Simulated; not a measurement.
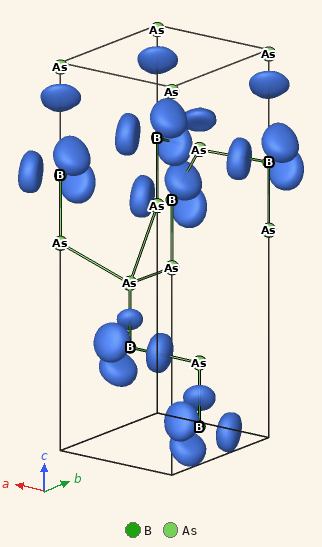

Figure. B$_{3}$As$_{5}$. Isosurface of the ELF at 0.75 (blue), seen at an oblique angle. Only the valence region is drawn (cores and ρ < 0.01 e/Å³ removed). Sticks mark near contacts.

Space group P3m1; a generated structure, not necessarily the stable one.

Level of theory: DFT PBE, scalar-relativistic, plane waves, PAW.

In a PAW calculation such maps are meaningful between the atoms, not at the nuclei.

### What do the ELF domains correspond to?

The surface consists of eleven regions between bonded As–B atoms and two lobes on As, pointing away from the bonds (lone pairs), counted in one cell of 8 atoms. Regions shared between cells count once.

Values along some short contacts:
B–As (2.07 Å): the ELF peaks at about 0.90 between the atoms. As–As (2.48 Å): the ELF peaks at about 0.75 between the atoms.

### Metal or insulator at this level of theory?

It is gapless in this calculation (a metal or semimetal).

The PBE cell relaxation behind this (8 atoms in its input) took 2.6 min of wall time on one thread of Intel Xeon 6975P-C (Granite Rapids), with a peak memory of 0.66 GiB. The host was shared, so the time is rough. The program was a development build.
